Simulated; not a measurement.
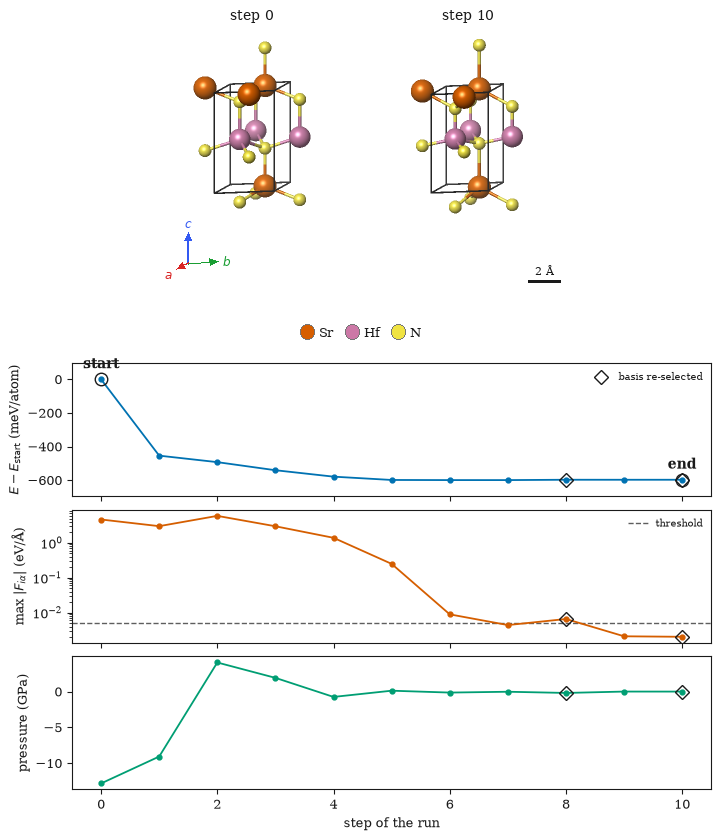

First and last geometry of a relaxation of crystalline SrHfN2 (a generated structure, set up in P3m1), with the history of the run. Style: ball-and-stick. Shown: the cell of the calculation, slightly off an axis.

Theory: DFT, PBE, plane waves, PAW.

Input file:
```yaml
crystal:
  lattice:
    - [3.8990161229, 0.0, 0.0]
    - [-1.9495080615, 3.3766470122, 0.0]
    - [0.0, 0.0, 6.3670933287]
  atoms:
    - { symbol: Sr, position: [0.3333333333, 0.6666666667, 0.0] }
    - { symbol: Hf, position: [0.6666666667, 0.3333333333, 0.5] }
    - { symbol: "N", position: [0.3333333333, 0.6666666667, 0.375] }
    - { symbol: "N", position: [0.6666666667, 0.3333333333, 0.875] }
kpoints:
  mp_grid: { grid: [12, 12, 4] }
hamiltonian:
  xc: pbe
scf:
  occupations: { method: fermi_dirac, width: 0.02 }
relax:
  f_tol: 0.005
  cell: {}
```

Launched with:
```bash
dft run input.yaml --threads 2 --pin off --max-ram 2211MiB --backend cpu --events-out ev --progress --plain --runs-dir out
```

### What do the curves and the structures tell?

It converged. The atom that moves furthest relative to the cell is N3 (0.34 Å along +c). By element the largest moves are N 0.34 Å, Sr 0.08 Å, Hf 0.08 Å. Cell: a = b 3.899 → 3.703 Å (−5.0 %), c 6.367 → 6.237 Å (−2.0 %). Volume −11.7 %. Among the contacts that change: Hf2–N4 2.388 → 1.921 Å, Sr1–N3 2.388 → 2.766 Å, Hf2–N3 2.388 → 2.199 Å, Sr1–N4 2.388 → 2.374 Å. Among the angles between lasting bonds that change: Sr1–N4–Sr1 109.5° → 102.5°, N4–Sr1–N4 109.5° → 102.5°, N3–Sr1–N4 109.5° → 115.8°. The space group stays P3m1 (No. 156). After 8 accepted moves (10 points after the start) the energy has fallen by 597 meV per atom. The largest force component goes from 4.7 to 0.002 eV/Å. Pressure: −12.82 GPa at the start and 0.01 GPa at the end. The SCF was repeated twice at an unchanged geometry on a basis and grid sized afresh for the cell, which shifted the energy by 2.1 meV per atom at most.

Cost: the PBE relaxation behind this (4 atoms in its input) took 94 s of wall time on 2 threads of Arm Neoverse V1, with a peak memory of 0.44 GiB. The host was shared, so the time is rough. The program was a development build.
